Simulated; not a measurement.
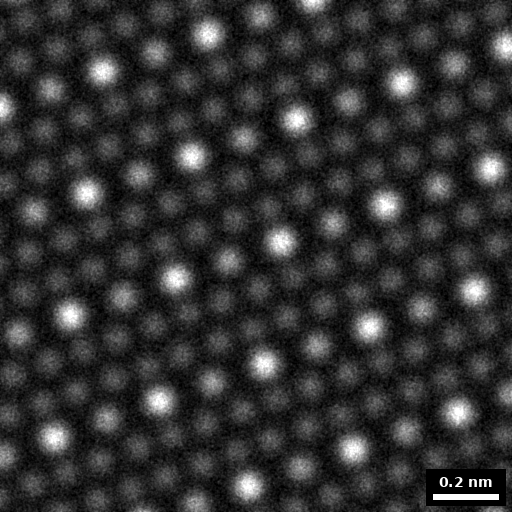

HAADF-like image of InGaAs3 (P6_3/mmc, No. 194) along [201]. Simulated incoherent Z contrast: every atom adds Z^1.7 spread by a probe of 0.65 Å full width; channelling and multiple scattering are left out. The probe carries 15 % of its weight in a tail 2.5 times as wide. The display is stretched by a gamma of 0.8; percentages refer to the linear signal. Shot noise was added. Structure used: the end point of a relaxation (final pressure about 26 GPa) with the program, DFT, PAW plane waves, pbesol; the starting structure was generated, so it need not be a known form of this composition.

> Describe what the image shows.

The columns repeat on a centred rectangular net of 3.43 × 6.79 Å (plane group c2mm). The brightest columns hold 2 In per repeat; in falling brightness follow 2 As (about 50 %), 1 As (about 25 %), 1 Ga (about 20 %). Brightness is counted from the darkest point of the image. The shortest distance between visible columns is 1.12 Å in projection. Along the beam the structure repeats every 16.27 Å (by the cell; the image doesn't show it).

```csv
column,atoms along the beam per repeat,peak brightness
In,2 In,100 %
As,2 As,50 %
As,1 As,25 %
Ga,1 Ga,20 %
```

Time and hardware: the run behind this (10 atoms in its input) took 90 s (wall time) on 2 threads of Arm Neoverse V2. Command: `dft run input.yaml --threads 2 --pin off --max-ram 3584MiB --backend cpu --events-out ev --progress --plain --runs-dir out`. The host was shared, so the time is rough. The program was a development build.
